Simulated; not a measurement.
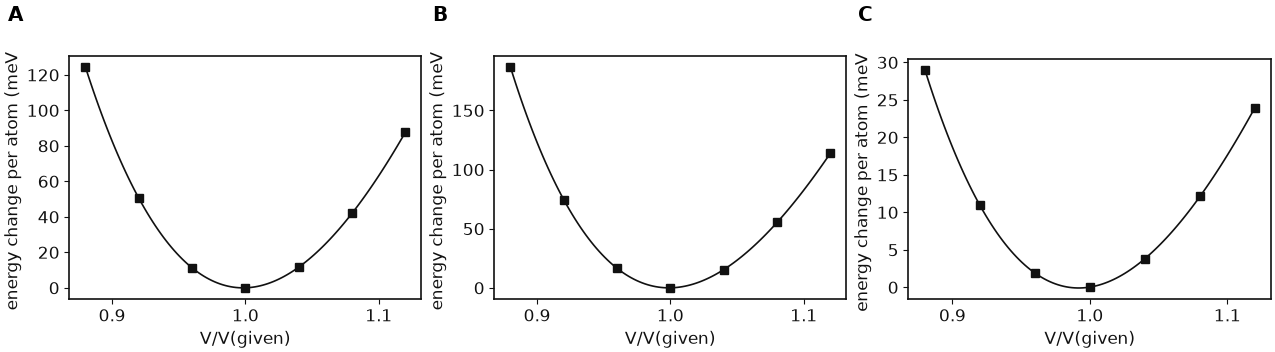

Each panel shows the energy change per atom against V/V(given) for one of these solids: Mo, Fd-3m (No. 227), 24.3 Å³/atom; Pt, P6/mmm (No. 191), 17.1 Å³/atom; Yb, P6/mmm (No. 191), 37.2 Å³/atom.

Method: plane-wave DFT, scalar-relativistic PAW made under PBE with cores redone for the functional, no dispersion; the given relaxed cell is scaled uniformly, energy at zero smearing counts from the unscaled cell, pressure at the given Fermi-Dirac smearing is positive in compression. Level: BLYP, no spin polarisation.

Question: Which panel belongs to which solid?

Answer: A is Mo (energy change per atom from 0 meV to 124 meV, V0 24.22 Å³/atom, B0 94.8 GPa); B is Pt (energy change per atom from 0 meV to 187 meV, V0 17.04 Å³/atom, B0 187 GPa); C is Yb (energy change per atom from 0.00 meV to 28.99 meV, V0 36.86 Å³/atom, B0 15.8 GPa).

Time and hardware: 21 timed runs behind this (BLYP equation of state) took 0.59 to 24 s of wall time each (median 4.5 s), on 2 threads of AMD EPYC 9R45 (Zen 5) or Intel Xeon Platinum 8375C (Ice Lake), where recorded. Some shared hosts; development build.
